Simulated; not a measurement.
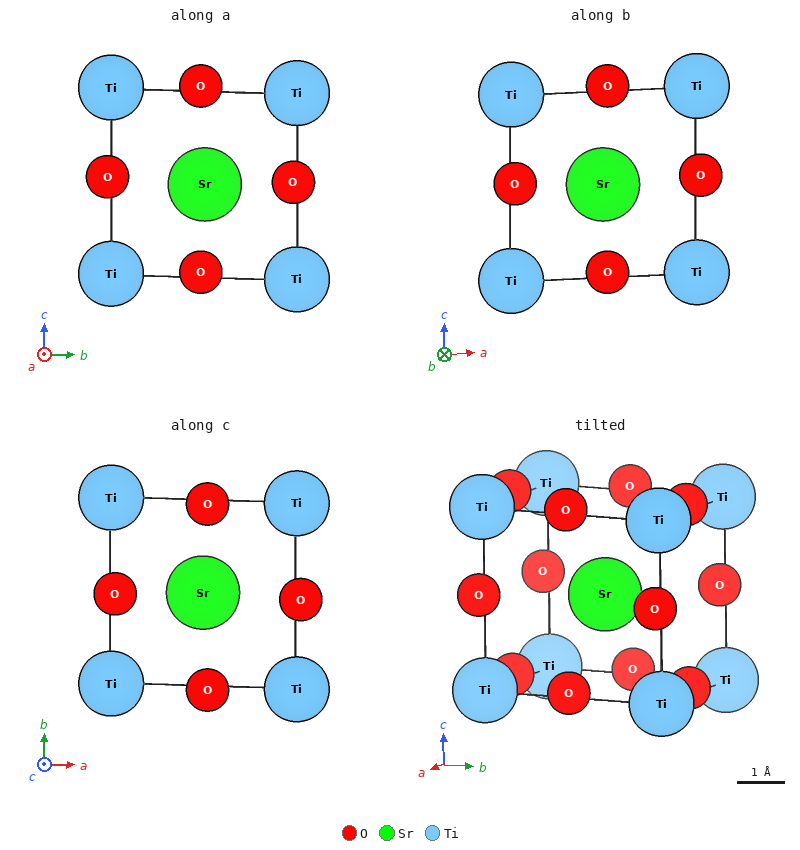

Structure drawing (spheres-only), viewed along the a axis, along the b axis, along the c axis and slightly off an axis. The wireframe shows the unit cell.

Lattice parameters: a = 3.959 Å, b = 3.963 Å, c = 3.971 Å, α = 91.81°, β = 87.28°, γ = 91.85°. Put a along x and b in the xy plane.

**Write down what is shown as a POSCAR file, with free fractional coordinates to two decimals.**

```
O Sr Ti
1.0
     3.959    0.000    0.000
    -0.128    3.961    0.000
     0.188   -0.119    3.965
O Sr Ti
3 1 1
Direct
  0.03 0.48 0.03
  0.52 0.98 0.03
  0.03 0.98 0.53
  0.50 0.50 0.50
  0.01 0.00 0.01
```

The model was built from a known structure type with the cell strained and the atoms shaken on purpose. The atoms were relaxed in a fixed cell with DFT, PAW plane waves, PBE+U.

The run behind this (5 atoms in its input) took 65 s of wall time on 2 threads of Arm Neoverse V1. The host was shared, and the program was a development build.
